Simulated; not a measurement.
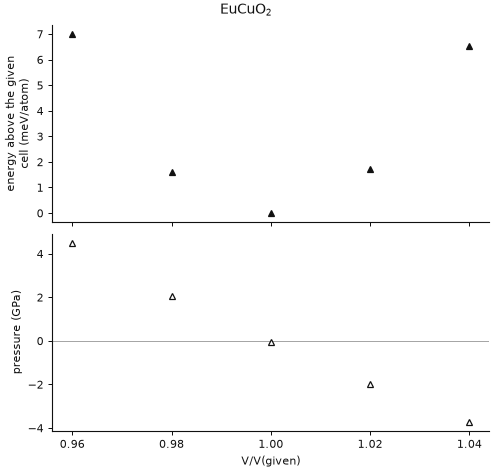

Plotted: energy above the given cell and pressure against V/V(given) for EuCuO₂, space group R-3m (No. 166) (cell built by us, not taken from a database).

Cell as given: a = 5.220 Å, b = 5.220 Å, c = 5.220 Å, α = 39.92°, β = 39.92°, γ = 39.92°; 4 atoms.

Method: plane-wave density functional theory, PAW datasets, Gaussian smearing 0.05 eV: equation of state, the given zero-pressure cell scaled in volume with shape and atoms relaxed (as far as symmetry leaves them free). Level: rPW86-PBE with rVV10, collinear spin. Hubbard U_eff: Eu 6 eV. The state reached is ferromagnetic.

- exact exchange fraction: 0
- fraction rule: fixed
- exchange screening: 0 1/Å
- wave cutoff: 420 eV
- k mesh: 8×8×8

V(given) is 13.19 Å³/atom.

The numbers behind the figure:

| V/V(given) | energy above the given cell (meV/atom) | pressure (GPa) |
| --- | --- | --- |
| 0.96 | 6.99 | 4.50 |
| 0.98 | 1.60 | 2.07 |
| 1.00 | 0.00 | −0.06 |
| 1.02 | 1.74 | −1.98 |
| 1.04 | 6.52 | −3.71 |

Limits of the calculation: a gap on the mesh alone may be smaller or close between its points; no spin-orbit coupling, which matters for these elements; state of the open shells carried from another run.

Run times: 5 of the runs behind this (inputs of 4 atoms) took 20 to 30 s of wall time each (median 26 s), on 4 threads of Arm Neoverse V2. Launch command: `dft run input.yaml --threads 4 --pin off --max-ram 6144MiB --backend cpu --events-out ev --progress --plain --runs-dir out`. The hosts were shared with other jobs. The program was a development build.
